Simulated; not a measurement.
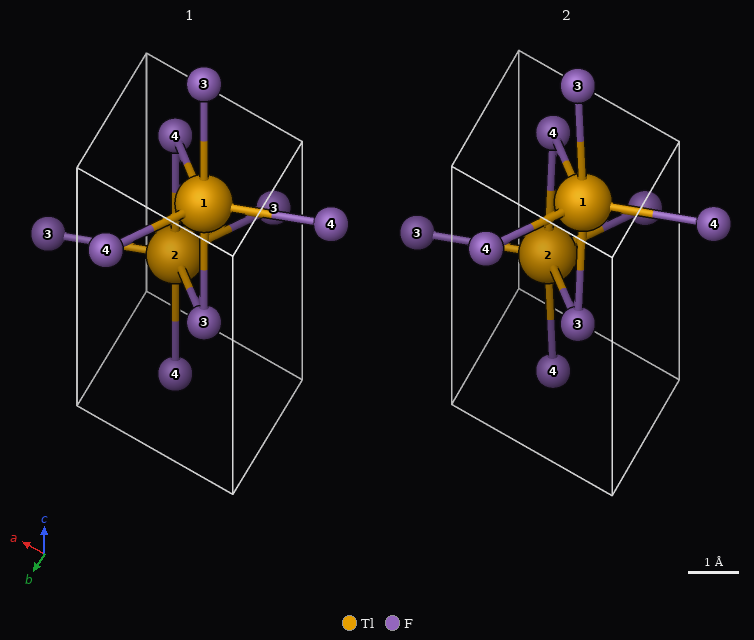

Two geometries of a crystal of TlF (built on the wurtzite type) at its r2SCAN-relaxed geometry: one is the relaxed structure, the other was perturbed away from it. A ball-and-stick model of the cell of the calculation, seen from a free direction.

Method: DFT, r2SCAN, plane waves, PAW. Set-up: plane-wave cutoff 500 eV; k-point mesh 6 × 6 × 6; occupations fixed; no spin polarisation.

**Which one is perturbed?**

Structure 2 is the perturbed one. The cell is strained by +3.0 % along a and none across it (volume +3.0 %). The atoms were relaxed with r2SCAN under that strain, and this is a single point on that geometry. It costs 1.7 meV per atom. The pressure goes from 0.0 to −0.8 GPa. The principal stresses (compression positive) are −1.1 GPa along [1 2 0] and −0.7 GPa across it. The forces stay under 0.01 eV/Å. Among the bonded contacts that change: F–Tl 2.665 → 2.640 to 2.738 Å, F–Tl 2.790 → 2.793 Å. The space group (tolerance 0.01 Å) goes from P6_3/mmc (No. 194) to Cmcm (No. 63).

Time and hardware: of two timed runs behind this (r2SCAN single point; inputs of 4 atoms), the shorter took 4.8 s of wall time and the longer 9 s, on 2 threads (processor not recorded). The program was a development build.
